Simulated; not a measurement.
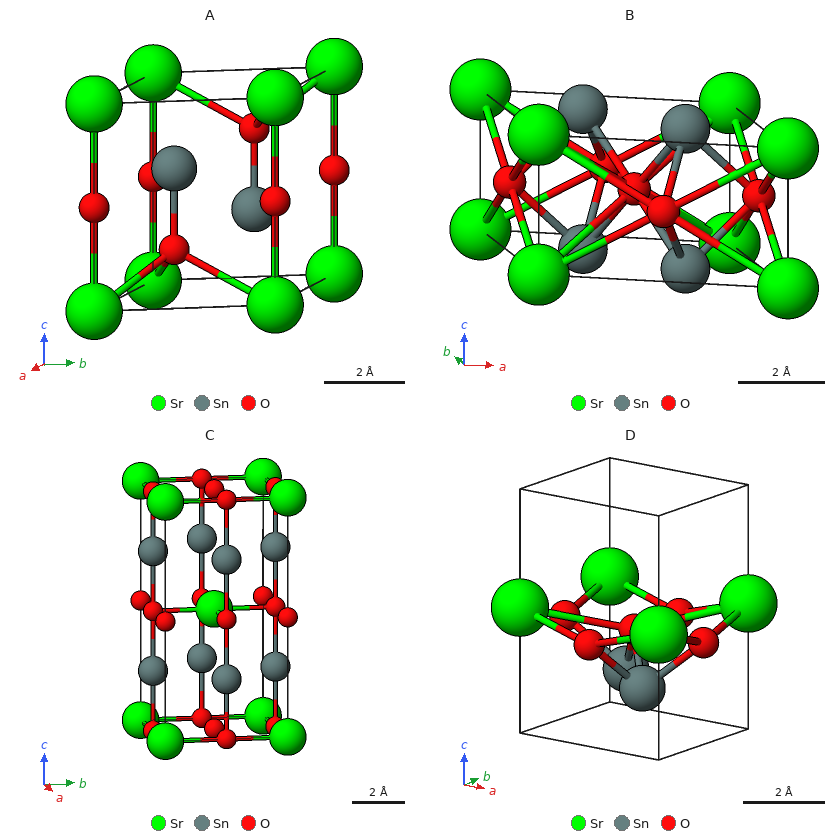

Four structures of SrSn2O3, each relaxed to rest (conventional cells in solid outline, small ones repeated, each panel with its own scale). Method: DFT PBE, scalar-relativistic, plane waves, PAW, without spin polarisation.

### What are the structures shown?

A: 6 atoms a cell on a primitive hexagonal lattice, P-3m1; B: CeCo₃B₂ type, P6/mmm; C: 12 atoms a cell on a body-centred tetragonal lattice, I4/mmm; D: 6 atoms a cell on a primitive hexagonal lattice, P6mm.

### Which of these is lowest in energy, and how far above it do the others lie?

D, then A (+293 meV/atom), B (+612 meV/atom) and C (+1002 meV/atom), energies at zero smearing.

### Collect the results in a table.

| panel | structure | E − E(lowest) (meV/atom) | volume (Å³/atom) | gap (eV) |
| --- | --- | --- | --- | --- |
| D | P6mm | 0 | 29.1 | 1.30 |
| A | P-3m1 | 293 | 16.8 | 1.30 |
| B | P6/mmm | 612 | 17.9 | metal |
| C | I4/mmm | 1002 | 18.2 | metal |

Some of these may be structure types tried for this composition rather than known phases, and the most stable form need not be among them. Gaps are taken on the k-mesh, the band path or extra points of each run.

Cost: 4 timed runs behind this (PBE cell relaxation; inputs of 6 atoms) took 58 s to 6 min of wall time each, on one thread of AMD EPYC (Zen 3). Launch command: `dft run input.yaml --threads 1 --pin off --max-ram 2560MiB --backend cpu --events-out ev --progress --plain --runs-dir out`. The hosts were shared, so the times are rough. The program was a development build.
